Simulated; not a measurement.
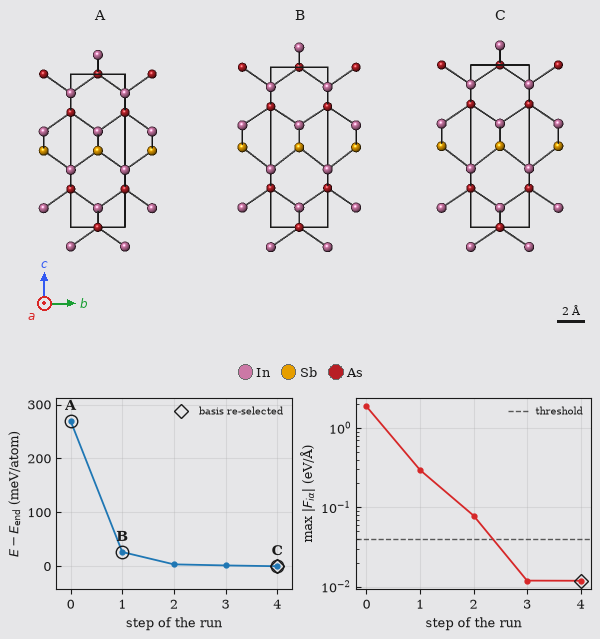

Frames of a relaxation of a crystal of In4SbAs3 (a generated structure, set up in P-4m2) (coarse preliminary run), marked on the history of the run. A ball-and-stick model of the cell of the calculation, seen along the a axis.

All numbers below come from DFT PBE, scalar-relativistic, plane waves, PAW.

The input:
```yaml
crystal:
  lattice:
    - [4.16078141, 0.0, 0.0]
    - [0.0, 4.16078141, 0.0]
    - [0.0, 0.0, 11.76846699]
  atoms:
    - { symbol: In, position: [0.5, 0.0, 0.875] }
    - { symbol: In, position: [0.0, 0.5, 0.125] }
    - { symbol: In, position: [0.5, 0.0, 0.375] }
    - { symbol: In, position: [0.0, 0.5, 0.625] }
    - { symbol: Sb, position: [0.5, 0.5, 0.5] }
    - { symbol: As, position: [0.0, 0.0, 0.25] }
    - { symbol: As, position: [0.0, 0.0, 0.75] }
    - { symbol: As, position: [0.5, 0.5, 0.0] }
basis:
  ecutwfc: 420
kpoints:
  mp_grid: { grid: [4, 4, 2] }
hamiltonian:
  xc: pbe
scf:
  occupations: { method: gaussian, width: 0.1 }
  lower_state_search: "off"
output:
  forces: true
  stress: true
  eigenvalues: true
relax:
  adjacent_minimum: "off"
  f_tol: 0.04
  max_steps: 70
  cell: { stress_tol: 0.4 }
```

Command:
```bash
dft run input.yaml --threads 1 --pin off --max-ram 2560MiB --backend cpu --events-out ev --progress --plain --runs-dir out
```

What happens along the run?

Answer. The largest moves relative to the cell, 0.17 Å, are those of In3 and In4. In4 goes along +c. By element the largest moves are In 0.17 Å, As 0.11 Å. Sb stays in place. The volume changes by +22.8 %, with a = b 4.161 → 4.480 Å (+7.7 %), c 11.768 → 12.466 Å (+5.9 %). Near-neighbour distances that change, for instance: In3–Sb5 2.548 → 2.826 Å, In1–As7 2.548 → 2.698 Å. Bond angles that change, for instance: Sb5–In3–Sb5 109.5° → 104.8°, In3–Sb5–In3 109.5° → 104.8°, As6–In2–As6 109.5° → 112.2°. The space group stays P-4m2 (No. 115). The energy falls by 270 meV per atom in 3 accepted moves (4 points after the start). The largest force component goes from 1.9 to 0.012 eV/Å. The pressure goes from 15.70 to 0.13 GPa. At 1 point the geometry stayed and the basis and grid were re-selected for the new cell (energy shift of 1.5 meV per atom at most each time). The run took 90 s on 1 thread of Intel(R) Xeon(R) Processor @ 2.70GHz (shared host), peak memory 0.57 GiB. Energy changes below include the shifts from bases selected anew. From step 0 to 1: In atoms move most (0.15 Å), volume +14.9 %, energy −243 meV per atom. From step 1 to 4: As atoms move most (0.05 Å), volume +6.8 %, energy −26.4 meV per atom.

```tsv
step	E − E(0), meV/atom	largest force component, eV/Å	pressure, GPa	volume, Å³/atom	note
0	0.00	1.8703	15.70	25.467	
1	-243.23	0.2961	3.68	29.267	
2	-266.14	0.0788	0.97	30.713	
3	-268.14	0.0119	0.09	31.268	
4	-269.62	0.0119	0.13	31.268	same geometry, new basis
```

Limits of the set-up: the k-point mesh may be coarse for a cell with partly filled bands.
